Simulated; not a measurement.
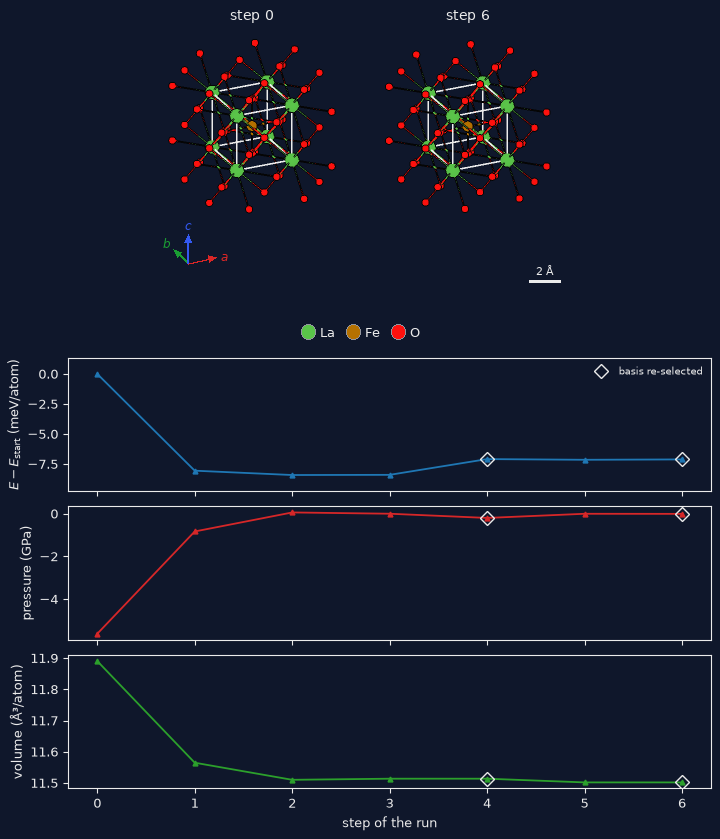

First and last geometry of a relaxation of solid LaFeO3 (a generated structure, set up in Pm-3m), with the history of the run. Style: ball-and-stick. Shown: the cell of the calculation, from a free direction.

The calculation used an electronic-structure code, DFT PBE, scalar-relativistic, plane waves, PAW. Set-up: plane-wave cutoff 420 eV; k-point mesh 8 × 8 × 8; occupations gaussian; smearing width 0.05 eV; collinear spin; cell and atoms relaxed; force threshold 0.005 eV/Å; at most 80 steps.

Question: Read the history and describe the run.

Answer: It converged. The atoms keep their places relative to the cell (all moves are under 0.005 Å). The volume changes by −3.3 %, with a = b = c 3.903 → 3.860 Å (−1.1 %). Near-neighbour distances that change, for instance: Fe–La 3.380 → 3.343 Å, La–O 2.760 → 2.729 Å, Fe–O 1.951 → 1.930 Å. The space group stays Pm-3m (No. 221). The energy falls by 7.1 meV per atom in 4 accepted moves (6 points after the start). All forces vanish by symmetry, so only the cell relaxes. The pressure goes from −5.62 to −0.01 GPa. The SCF was repeated twice at an unchanged geometry on a basis and grid sized afresh for the cell, which shifted the energy by 1.3 meV per atom at most. Cost: 7.7 s on 8 threads of Arm Neoverse V2, on a shared host, peak memory 0.53 GiB.

```csv
step,"E − E(0), meV/atom","pressure, GPa","volume, Å³/atom",note
0,0.00,-5.62,11.891,
1,-8.05,-0.83,11.565,
2,-8.41,0.06,11.510,
3,-8.40,0.00,11.514,
4,-7.09,-0.20,11.514,"same geometry, new basis"
5,-7.14,0.00,11.502,
6,-7.11,-0.01,11.502,"same geometry, new basis"
```
